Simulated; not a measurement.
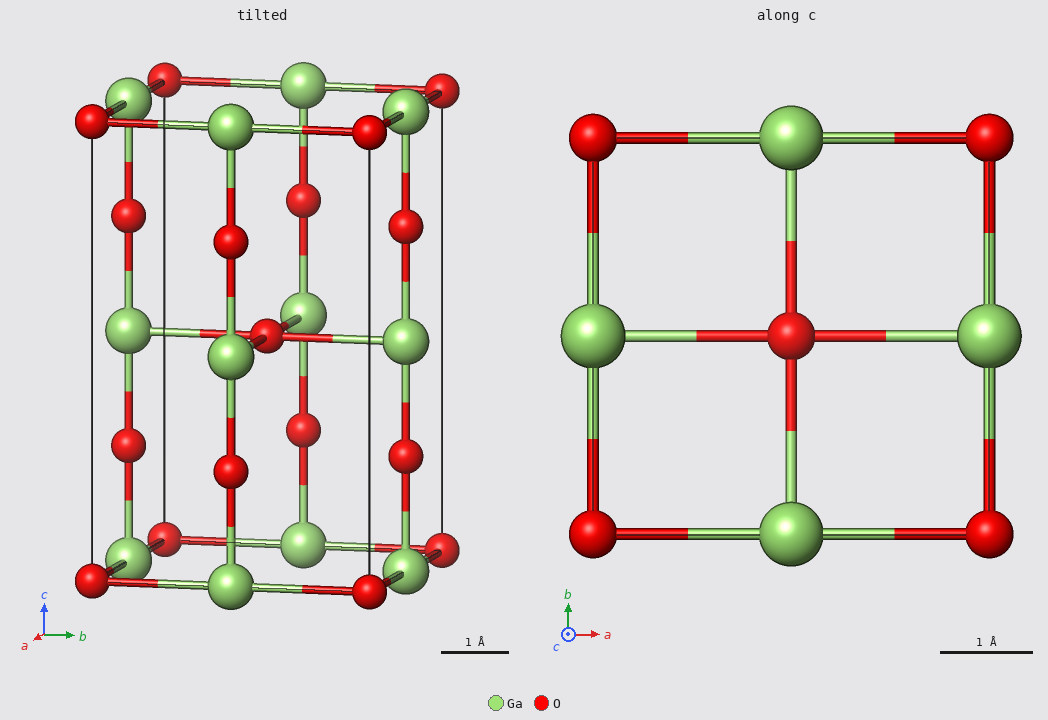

We look at a ball-and-stick model of the crystal slightly off an axis and along the c axis. The lines enclose the conventional unit cell; boundary atoms appear with their images. Cell: a = 4.34 Å, b = 4.34 Å, c = 7.03 Å, α = 90.00°, β = 90.00°, γ = 90.00°.

Its origin is a random cell made by a generator, so it need not be a real form of the compound. Earlier steps of the study may have refined or changed the cell and positions. The program was used for an electronic-structure calculation on it.

Caption:

Answer. Its composition is Ga2O3. Its lattice is body-centred tetragonal, its space group I4/mmm (No. 139). It has 10 atoms to the cell (4 Ga, 6 O). Within bonding distance, the neighbour counts come to Ga 4 and O 2 to 4 (mean 2.7).

Level of theory and settings: unnamed code, DFT PBE, scalar-relativistic, plane waves, PAW, a basis cut at 420 eV, k-points about 0.17 Å⁻¹ apart, Gaussian smearing of 0.1 eV, no spin polarisation.

Classify it as metallic or gapped, with the value.

Answer. No gap: in this calculation bands cross the Fermi level.

What are the atomic charges by Bader's partition?

Answer. Ga +1.69 e; O -1.13 e.

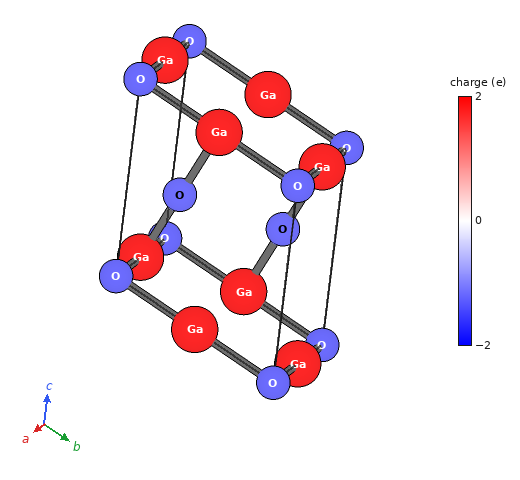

The atoms coloured by those charges. The run's cell of 5 atoms is drawn in a reduced setting, so axes and origin can differ from the first picture.

Does the calculation find this structure at rest?

Answer. Yes. All forces vanish to within 0.01 eV/Å. The pressure is 0.0 GPa, close to zero.

The PBE single point behind this (5 atoms in its input) took 2.5 min on one thread of Intel Xeon Platinum 8259CL (Skylake/Cascade Lake), with a peak memory of 0.7 GiB. Launch command: `dft run input.yaml --threads 1 --pin off --max-ram 2560MiB --backend cpu --events-out ev --progress --plain --runs-dir out`. The host was shared, so the time is rough. The program was a development build.
